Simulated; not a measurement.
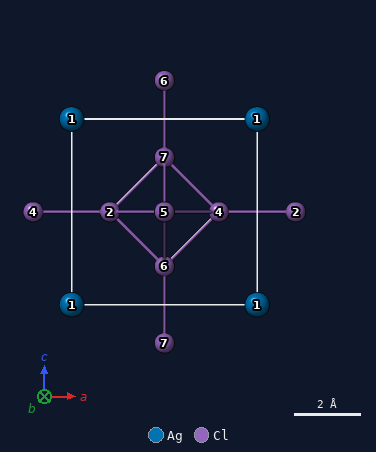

This is the input geometry for a relaxation of crystalline AgCl6 (a generated structure, set up in Pm-3m) (coarse preliminary run). Style: ball-and-stick. Shown: the cell of the calculation, along the b axis.

All numbers below come from an electronic-structure code, DFT PBE, scalar-relativistic, plane waves, PAW.

Input
```yaml
crystal:
  lattice:
    - [5.66220942, 0.0, 0.0]
    - [0.0, 5.66220942, 0.0]
    - [0.0, 0.0, 5.66220942]
  atoms:
    - { symbol: Ag, position: [0.0, 0.0, 0.0] }
    - { symbol: Cl, position: [0.207, 0.5, 0.5] }
    - { symbol: Cl, position: [0.5, 0.207, 0.5] }
    - { symbol: Cl, position: [0.793, 0.5, 0.5] }
    - { symbol: Cl, position: [0.5, 0.793, 0.5] }
    - { symbol: Cl, position: [0.5, 0.5, 0.207] }
    - { symbol: Cl, position: [0.5, 0.5, 0.793] }
basis:
  ecutwfc: 420
kpoints:
  mp_grid: { grid: [4, 4, 4] }
hamiltonian:
  xc: pbe
scf:
  occupations: { method: gaussian, width: 0.1 }
  lower_state_search: "off"
output:
  forces: true
  stress: true
  eigenvalues: true
relax:
  adjacent_minimum: "off"
  f_tol: 0.04
  max_steps: 70
  cell: { stress_tol: 0.4 }
```

Launched with:
```bash
dft run input.yaml --threads 1 --pin off --max-ram 2048MiB --backend cpu --events-out ev --progress --plain --runs-dir out
```

Question: Where does the relaxation end?

Answer: The energy falls by 9.853 eV per cell of the calculation in 9 accepted moves (11 points after the start). The largest force component goes from 7.1 to 0.0022 eV/Å. The pressure goes from 23.23 to 0.03 GPa. The SCF was repeated twice at an unchanged geometry on a basis and grid sized afresh for the cell, which shifted the energy by 0.188 eV per cell of the calculation at most. The largest moves relative to the cell, 0.47 Å, are those of Cl2, Cl3, Cl4, Cl5, Cl6 and Cl7. Cl4 goes along +a. Ag stays in place. The volume changes by +109.6 %, with a = b = c 5.662 → 7.246 Å (+28.0 %). Some distances before and after: Cl2–Cl3 2.346 → 3.670 Å, Cl2–Cl4 2.344 → 2.056 Å. Near contacts open: Cl2–Cl3 (2.35 → 3.67 Å), Cl2–Cl5 (2.35 → 3.67 Å), Cl2–Cl6 (2.35 → 3.67 Å), Cl2–Cl7 (2.35 → 3.67 Å). The space group stays Pm-3m (No. 221). The run took 73 s on 1 thread of Arm Neoverse V2, on a shared host, peak memory 0.53 GiB.

The structure at the end:

```
Ag Cl
1.0
     7.24575    0.00000    0.00000
     0.00000    7.24575    0.00000
     0.00000    0.00000    7.24575
Ag Cl
1 6
Direct
  0.00000 0.00000 0.00000
  0.14184 0.50000 0.50000
  0.50000 0.14184 0.50000
  0.85816 0.50000 0.50000
  0.50000 0.85816 0.50000
  0.50000 0.50000 0.14184
  0.50000 0.50000 0.85816
```

The end point in the same view:

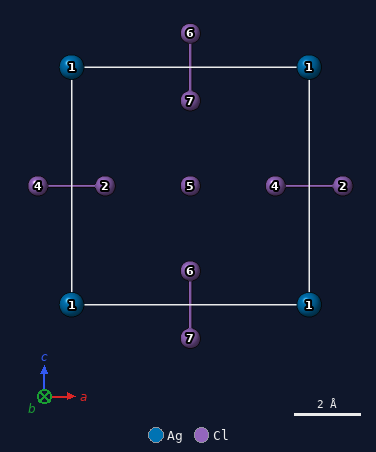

Limits of the set-up: an odd number of electrons was run without spin polarisation, which fails if the electron would localise.
